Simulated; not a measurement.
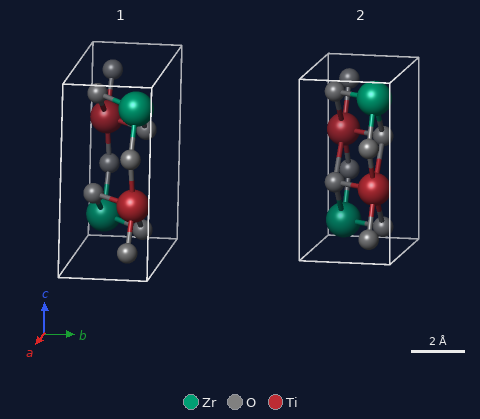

Two geometries of solid ZrTiO₄ (built on the tetragonal host type), drawn at one scale. One is the start of a relaxation, the other its converged end. Style: ball-and-stick. Shown: the cell of the calculation, slightly off an axis.

These are results of DFT, PBE, plane waves, PAW, not measurements. (plane-wave cutoff 420 eV; k-point mesh 4 × 6 × 4; occupations fermi dirac; smearing width 0.02 eV; no spin polarisation; cell and atoms relaxed; force threshold 0.005 eV/Å)

Which of the two is the end point?

Answer. Structure 1 is the relaxed one. Over 37 accepted moves (44 points after the start) the energy falls by 108 meV per atom. Largest force component: 1.8 eV/Å at the start, 0.0027 eV/Å at the end. The pressure goes from 0.11 to −0.02 GPa. The line search rejected the trial steps at points 20, 28, 32 of the run, counted from 0. The SCF was repeated 4 times at an unchanged geometry on a basis and grid sized afresh for the cell, which shifted the energy by 9.9 meV per atom at most. The largest moves relative to the cell, 0.41 Å, are those of O atoms. By element the largest moves are O 0.41 Å, Ti 0.36 Å, Zr 0.33 Å. The drawn cell changes as follows: a 5.118 → 5.372 Å (+5.0 %), b 3.527 → 3.466 Å (−1.7 %), c 7.053 → 7.400 Å (+4.9 %), β 90.0° → 103.0°; the volume changes by +5.5 %. Some distances before and after: O–Ti 2.344 → 3.446 Å, O–Zr 2.344 → 3.125 Å, O–Ti 2.344 → 2.059 Å, Ti–Zr 3.573 → 3.319 Å. Bonds break: O–Ti (2.34 → 3.45 Å), O–Zr (2.34 → 3.13 Å). Among the angles between lasting bonds that change: Zr–O–Ti 120.2° → 137.3°, Zr–O–Ti 120.2° → 127.6°, Ti–O–Ti 97.6° → 91.7°. The space group stays P2_1/m (No. 11). The run took 3 min on 1 × NVIDIA H100 80GB HBM3 with 2 threads of AMD EPYC 7R13 Processor (Zen 3) (shared host), peak memory 1.3 GiB.
